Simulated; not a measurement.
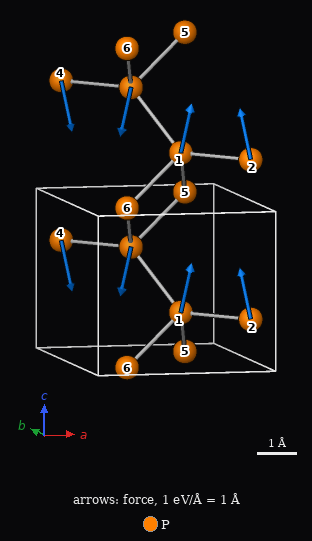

Starting geometry of a crystal of P (a generated structure, set up in Cmme) (coarse preliminary run) with the computed forces as blue arrows. The picture is a ball-and-stick view of the cell of the calculation, repeated 1 × 1 × 2 with one cell outlined, seen slightly off an axis.

Method: DFT PBE, scalar-relativistic, plane waves, PAW. (plane-wave cutoff 420 eV; k-point mesh 4 × 4 × 4; occupations gaussian; smearing width 0.1 eV; no spin polarisation; cell and atoms relaxed; force threshold 0.04 eV/Å; at most 70 steps)

Question: Is this structure relaxed? If not, where do the atoms go?

Answer: It isn't relaxed: the largest force vector, on P atoms, is 1.42 eV/Å. Measured relative to the changing cell, the final displacements run against the starting forces (cosine between the two patterns −0.51). The largest moves relative to the cell, 0.25 Å, are those of P atoms. The volume changes by +43.6 %, with a = b 4.703 → 5.285 Å (+12.4 %), c 4.243 → 5.070 Å (+19.5 %), γ 101.6° → 111.2°. Among the contacts that change: P–P 2.212 → 3.154 Å, P–P 2.125 → 2.315 Å, P–P 2.129 → 2.182 Å. Bond angles that change, for instance: P–P–P 138.2° → 123.9°, P–P–P 88.7° → 80.3°, P–P–P 91.3° → 99.7°. The space group stays Cmme (No. 67). The energy falls by 432 meV per atom in 16 accepted moves (21 points after the start). The largest force component goes from 1.4 to 0.035 eV/Å. Pressure: 25.86 GPa at the start and −0.19 GPa at the end. The line search rejected the trial steps at points 8, 9, 11 of the run, counted from 0. The SCF was repeated twice at an unchanged geometry on a basis and grid sized afresh for the cell, which shifted the energy by 12.1 meV per atom at most.

Limits of the set-up: the k-point mesh may be coarse for a cell with partly filled bands.

Time and hardware: the PBE cell relaxation behind this (6 atoms in its input) took 46 s (wall time) on one thread of Intel Xeon Platinum 8488C (Sapphire Rapids), with a peak memory of 0.43 GiB. Launch command: `dft run input.yaml --threads 1 --pin off --max-ram 2560MiB --backend cpu --events-out ev --progress --plain --runs-dir out`. The host was shared, so the time is rough. The program was a development build.
